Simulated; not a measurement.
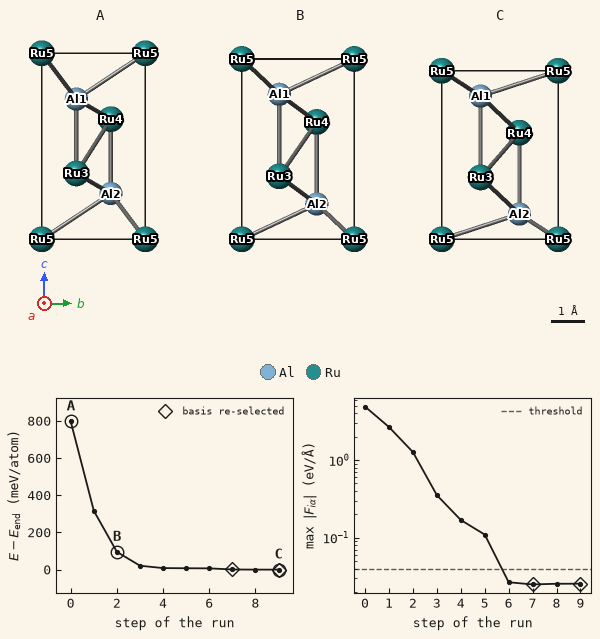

Frames of a relaxation of a crystal of Al₂Ru₃ (a generated structure, set up in P-3m1) (coarse preliminary run), marked on the history of the run. A ball-and-stick model of the cell of the calculation, seen along the a axis.

Computed with DFT PBE, scalar-relativistic, plane waves, PAW. (plane-wave cutoff 420 eV; k-point mesh 6 × 6 × 4; occupations gaussian; smearing width 0.1 eV; no spin polarisation; cell and atoms relaxed; force threshold 0.04 eV/Å; at most 70 steps)

What happens along the run?

Answer. The largest moves relative to the cell, 0.49 Å, are those of Al1 and Al2. Al1 goes along +c. Largest moves by element: Al 0.49 Å, Ru 0.07 Å. The volume changes by +14.3 %, with a = b 3.650 → 4.100 Å (+12.3 %), c 5.675 → 5.140 Å (−9.4 %). Among the contacts that change: Al1–Ru3 3.407 → 2.659 Å, Al1–Al2 3.500 → 2.825 Å, Al1–Ru4 2.194 → 2.617 Å, Al1–Ru3 (another image) 2.268 → 2.481 Å. New near contacts form: Al1–Ru3 (3.41 → 2.66 Å), Al2–Ru4 (3.41 → 2.66 Å). Among the angles between lasting bonds that change: Al1–Ru5–Al1 92.4° → 110.9°, Al1–Ru5–Al2 87.6° → 69.1°. The space group stays P-3m1 (No. 164). Over 7 accepted moves (9 points after the start) the energy falls by 797 meV per atom. The largest force component goes from 4.9 to 0.025 eV/Å. The pressure goes from 51.53 to 0.29 GPa. The SCF was repeated twice at an unchanged geometry on a basis and grid sized afresh for the cell, which shifted the energy by 6.0 meV per atom at most. Cost: 33 s on 1 thread of Arm Neoverse V1 (shared host), peak memory 0.35 GiB. Energy changes below include the shifts from bases selected anew. From step 0 to 2: Al atoms move most (0.28 Å), volume +14.3 %, energy −702 meV per atom. From step 2 to 9: Al atoms move most (0.24 Å), energy −95.4 meV per atom.

| step | E − E(0), meV/atom | largest force component, eV/Å | pressure, GPa | volume, Å³/atom | note |
| --- | --- | --- | --- | --- | --- |
| 0 | 0.00 | 4.8921 | 51.53 | 13.092 |  |
| 1 | -480.68 | 2.6687 | 14.42 | 14.668 |  |
| 2 | -701.95 | 1.2676 | 3.73 | 14.959 |  |
| 3 | -776.30 | 0.3530 | 2.36 | 14.841 |  |
| 4 | -789.08 | 0.1688 | -0.43 | 14.972 |  |
| 5 | -789.92 | 0.1095 | 0.41 | 14.901 |  |
| 6 | -790.51 | 0.0266 | 0.22 | 14.911 |  |
| 7 | -796.54 | 0.0249 | 0.98 | 14.911 | same geometry, new basis |
| 8 | -797.30 | 0.0254 | 0.30 | 14.963 |  |
| 9 | -797.32 | 0.0255 | 0.29 | 14.963 | same geometry, new basis |
